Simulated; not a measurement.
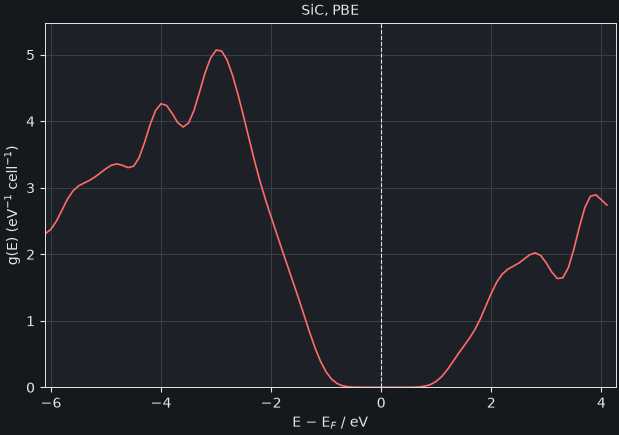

Density of states. Energies are counted from the Fermi level. The DOS curve is built from the levels of the k mesh with Gaussians 0.55 eV wide, which also blur the band edges; ripples of that width can come from the mesh.

System: SiC, space group P6_3mc (No. 186), 8 atoms in the cell, relaxed with r2SCAN.

```
Si C
1.0
     3.07756    0.00000    0.00000
    -1.53878    2.66524    0.00000
     0.00000    0.00000   10.07672
Si C
4 4
Direct
  0.00000 0.00000 0.99986
  0.33333 0.66667 0.24991
  0.00000 0.00000 0.49986
  0.66667 0.33333 0.74991
  0.00000 0.00000 0.18728
  0.33333 0.66667 0.43795
  0.00000 0.00000 0.68728
  0.66667 0.33333 0.93795
```

Computed with an electronic-structure code: PBE, built-in PAW set, no spin polarisation, no spin-orbit coupling, 12×12×4 k mesh, 420 eV cutoff.

> Is there a gap at the Fermi level, and how wide?

There is a gap; over the k points computed it is 2.23 eV (indirect; the smallest direct gap on the k mesh is 3.35 eV).

LDA, GGA and most meta-GGA functionals understate gaps. The cell is at 4 GPa in this functional.

Time and hardware: the PBE band structure behind this (8 atoms in its input) took 4.2 s of wall time on 4 threads of Intel Xeon Platinum 8375C (Ice Lake), with a peak memory of 0.49 GiB. The host was shared, so the time is rough. The program was a development build.
